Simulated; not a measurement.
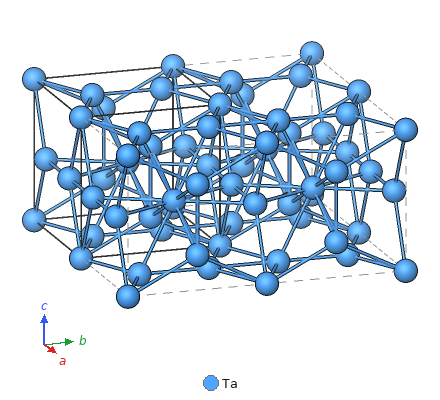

The structure; the drawing may span several cells.

Given this structure, the end point of a relaxation with DFT, LDA (PW92), plane waves (420 eV) with PAW, scalar-relativistic; the starting structure was generated, so it need not be a known form of this composition, written in its standard cell:

Space group Pm-3n (No. 223). a = 5.208 Å, b = 5.208 Å, c = 5.208 Å, α = 90.00°, β = 90.00°, γ = 90.00°
```
atom  site  symmetry       x       y       z
  Ta    2a      m-3.  0.0000  0.0000  0.0000
  Ta    6c     -4m.2  0.2500  0.0000  0.5000
```

**Predict the [111] zone-axis pattern (200 kV, kinematic, B = 1 Å²).**

The spots form a hexagonal net with both shortest vectors at d = 3.68 Å, 60.0° apart. They are -1 0 1 (itself too weak to see) and 0 -1 1 (itself too weak to see). The pattern has symmetry 6mm. Reflections such as 0 1 -1, 1 -1 0, 1 0 -1 are allowed by the space group alone, but for these atoms absent or too weak to see.

Strongest reflections with d > 1.05 Å, one of each family (|F|² from tabulated Gaussian fits of the electron scattering factors, times a small damping for the curvature of the Ewald sphere):

```csv
hkl,d (Å),I (strongest = 100)
2 -1 -1,2.126,100
3 -1 -2,1.392,40
```

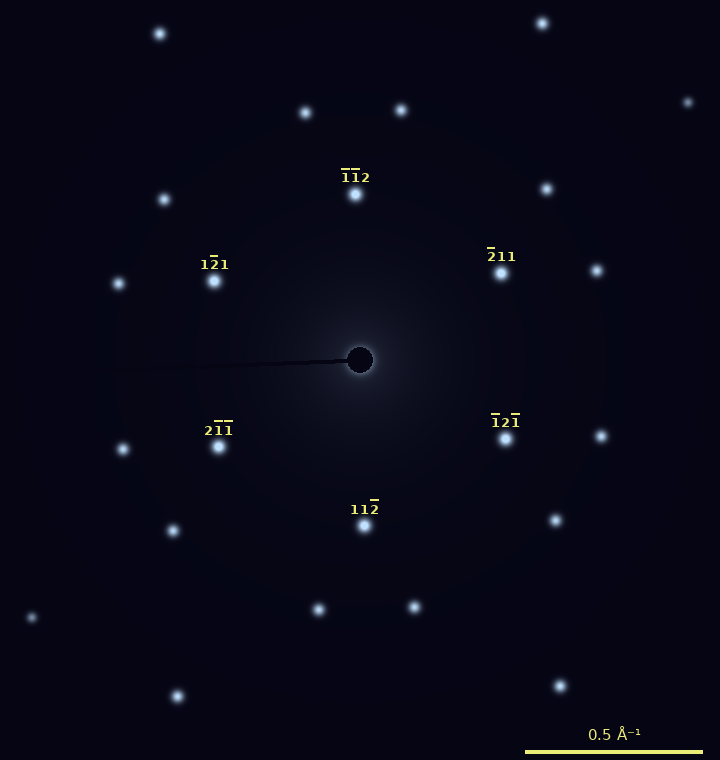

Calculated pattern, seen from the source side with [111] pointing towards the source.

The run behind this (8 atoms in its input) took 22 s of wall time on 2 threads (processor not recorded). The program was a development build.
